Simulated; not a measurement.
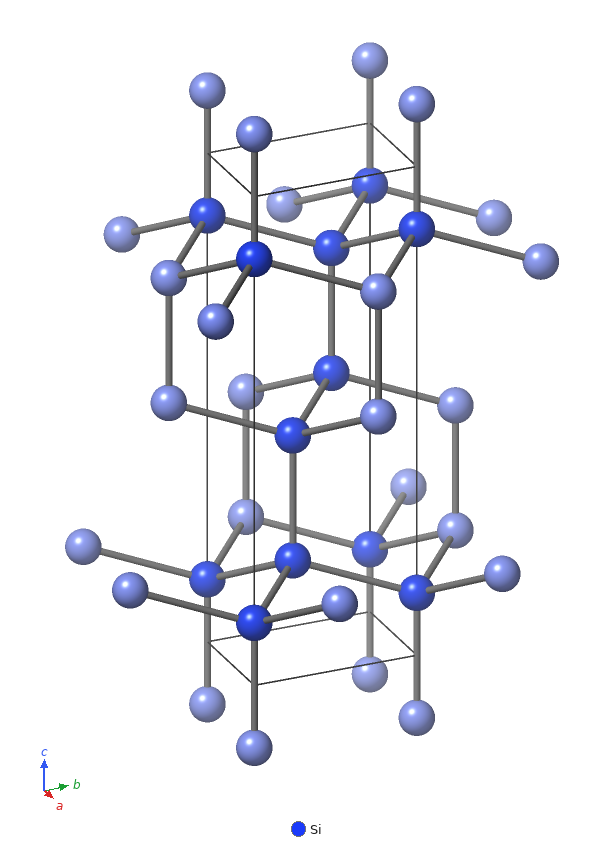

Structure drawing (ball-and-stick), viewed slightly off an axis. The conventional unit cell is outlined; an atom on or near a face, edge or corner is repeated at each equivalent position. Atoms just outside the outline that bond to atoms inside are added, in fainter colours.

Si, space group R-3m (No. 166), a = 4.070 Å, b = 4.070 Å, c = 9.240 Å, α = 90.00°, β = 90.00°, γ = 120.00°. Its origin is a structure type filled with this element by a generator (whether the element takes this form wasn't checked). The cell was then strained or its atoms displaced on purpose. It went into a calculation with the program.

This one geometry was computed with an electronic-structure code (DFT, plane waves, PAW) at three levels of theory: PBE, HSE06 and r2SCAN. It was relaxed with r2SCAN and then strained.

Q: Which level gives the highest pressure at this volume, and what does that say about its equilibrium volume?

A: Highest: PBE (-5.6 GPa), which points to the largest equilibrium volume. Lowest, with the smallest volume: HSE06 (-7.4 GPa) and r2SCAN (-7.1 GPa). Levels within 0.5 GPa of each other can't be told apart.

Q: How does the band gap change with the level of theory?

A: PBE: a gap of 0.20 eV, indirect; r2SCAN: a gap of 0.43 eV, indirect; HSE06: a gap of 0.80 eV, indirect.

Q: Collect the results in a table.

A:
| level | cutoff (eV) | k-mesh of the run's cell | gap (eV) | pressure (GPa) |
| --- | --- | --- | --- | --- |
| PBE | 420 | 8×8×8 | 0.20 | -5.6 |
| HSE06 | 420 | 6×6×6 | 0.80 | -7.4 |
| r2SCAN | 500 | 8×8×8 | 0.43 | -7.1 |

Gaps are taken on the k-mesh, the band path or extra points of each run.

Wall time of the runs with 2 atoms in the input: PBE single point, 0.74 s; r2SCAN single point, 1.9 s; HSE06 single point, 24 s. They ran on 4 threads (processor not recorded). Launch command: `dft run input.yaml --threads 4 --pin off --max-ram 3686MiB --backend cpu --events-out ev --progress --plain --runs-dir out`. The times give a sense of scale, and aren't a controlled comparison. The program was a development build.
